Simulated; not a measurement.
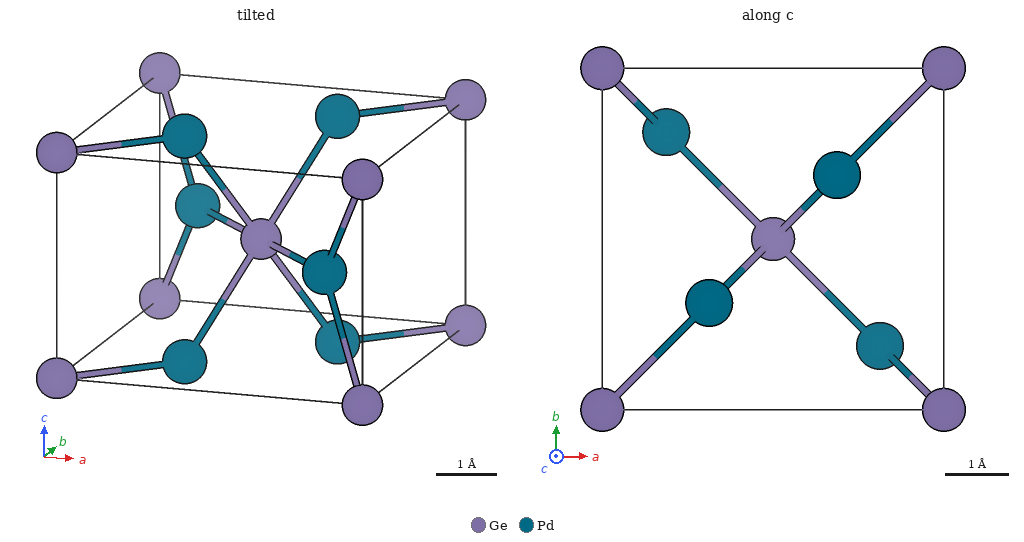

This ball-and-stick model is shown slightly off an axis and along the c axis. One conventional unit cell is outlined, and atoms on its boundary appear in each equivalent place. Cell: a = 5.43 Å, b = 5.43 Å, c = 3.93 Å, α = 90.00°, β = 90.00°, γ = 90.00°.

Starting structure: a structure type filled with these elements by a generator (whether the compound takes this form wasn't checked). Earlier steps of the study, as a rule a relaxation of our own, may have changed the cell and positions, so they can lie some per cent off the listed ones. A calculation with the program used it as input.

> Explain the picture.

The material is GePd2. It is primitive tetragonal, space group P4_2/mnm (No. 136). The cell comprises 2 formula units: 2 Ge, 4 Pd. Each Ge atom is coordinated by six Pd in a distorted octahedral arrangement at about 2.4 Å. Each Pd has three Ge in a distorted trigonal planar arrangement at about 2.4 Å. Not all metal-metal contacts are counted. The bonds build a three-dimensional framework.

Setup: unnamed code, DFT PBE, scalar-relativistic, plane waves, PAW; a basis cut at 420 eV, k-points on an 8×8×10 grid, Gaussian smearing of 0.1 eV, no spin polarisation.

> What is the band gap, if any?

A metal: bands cross the Fermi level.

> List the Bader charges.

Ge +0.44 e; Pd -0.22 e.

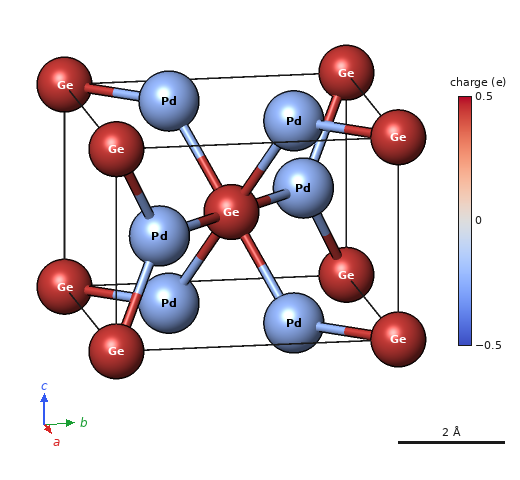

The atoms coloured by those charges. The run's cell of 6 atoms is drawn.

> Can this geometry be taken as optimised?

Yes. All forces vanish to within 0.01 eV/Å. The pressure is 0.0 GPa, close to zero.

Time and hardware: the PBE single point behind this (6 atoms in its input) needed 5.3 min of wall time on one thread of Intel Xeon at 2.5 GHz (Skylake/Cascade Lake), with a peak memory of 0.94 GiB. Launch command: `dft run input.yaml --threads 1 --pin off --max-ram 2560MiB --backend cpu --events-out ev --progress --plain --runs-dir out`. The host was shared, so the time is rough. The program was a development build.
